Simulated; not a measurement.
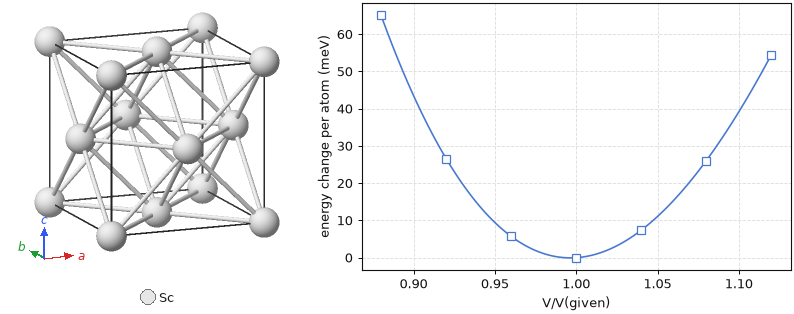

Caption: Energy change per atom against V/V(given) for Sc, space group Fm-3m (No. 225). The conventional cell is drawn beside the plot.

V(given) is 25.19 Å³/atom.

A third-order Birch–Murnaghan fit gives V0 = 25.10 Å³/atom, B0 = 52.5 GPa. The energy change per atom is 65.11 meV at V/V(given) 0.88 and 54.51 meV at 1.12; the lowest computed point is at V/V(given) 1.00 (0.00 meV).

Method: plane-wave DFT, scalar-relativistic PAW made under PBE with cores redone for the functional, no dispersion; the given relaxed cell is scaled uniformly, energy at zero smearing counts from the unscaled cell, pressure at the given Fermi-Dirac smearing is positive in compression. Level: r2SCAN, no spin polarisation.

- wave cutoff: 500 eV
- smearing width: 0.1 eV
- k mesh: 13×13×13

Cell as given: a = 3.290 Å, b = 3.290 Å, c = 3.290 Å, α = 60.00°, β = 60.00°, γ = 60.00°; 1 atom.

Time and hardware: 7 timed runs behind this (r2SCAN equation of state) took 3.3 to 7.8 s of wall time each (median 5.5 s), on one thread of Intel Xeon Platinum 8259CL (Skylake/Cascade Lake). The hosts were shared, and the program was a development build.
